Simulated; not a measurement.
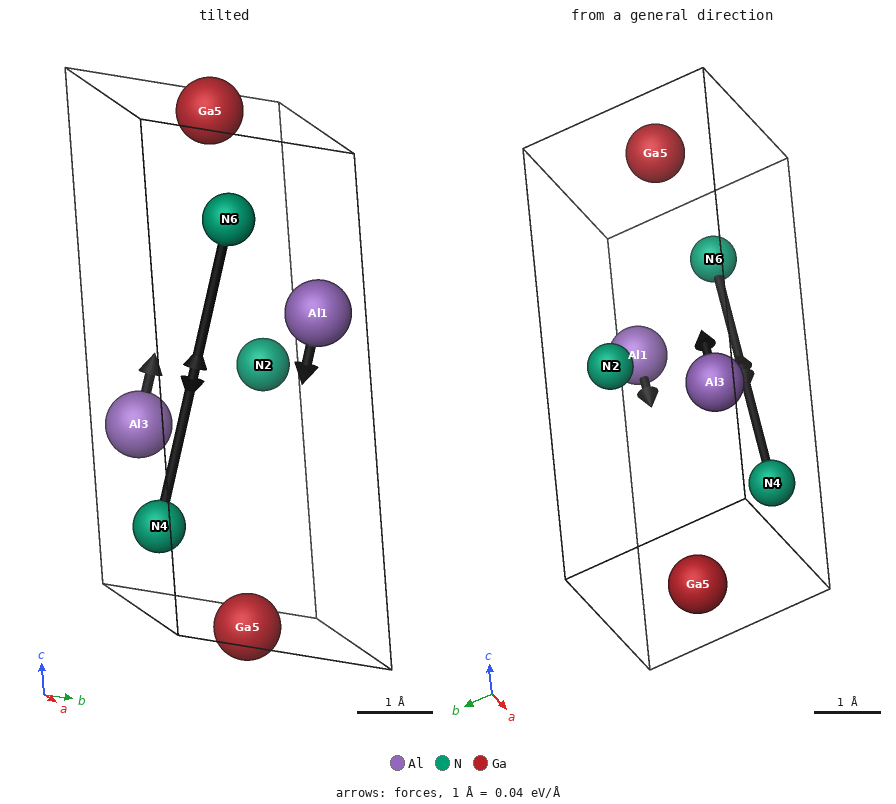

The crystal in a spheres-only representation, seen slightly off an axis and from a general direction. The frame is the cell (the run's own, in a reduced setting); atoms at its boundary are shown with their periodic copies. The arrows are the computed forces on the atoms.

System: Al2GaN3. Results below were computed with DFT, PBE, plane waves, PAW; the settings were wavefunction cutoff 420 eV, k-points about 0.24 Å⁻¹ apart, Fermi-Dirac smearing of 0.02 eV, no spin polarisation.

Q: Is the structure at a minimum of the energy?

A: No. The atoms still feel forces of up to about 0.087 eV/Å, above a usual threshold of 0.01 to 0.03 eV/Å.

Q: Name the atom under the greatest force.

A: N4 and N6, about 0.087 eV/Å.

The model was built from a structure type filled with these elements by a generator (whether the compound takes this form wasn't checked). Earlier steps of the study, as a rule a relaxation of our own, may have changed the cell and positions, so they can lie some per cent off the listed ones. It was the input of a calculation with the program.

Timing: the PBE band structure behind this (6 atoms in its input) took 8.7 s of wall time on 4 threads of Arm Neoverse V2, with a peak memory of 0.54 GiB. The command was `dft run input.yaml --threads 4 --pin off --max-ram 6451MiB --backend cpu --events-out ev --progress --plain --runs-dir out`. The host was shared, so the time is rough. The program was a development build.
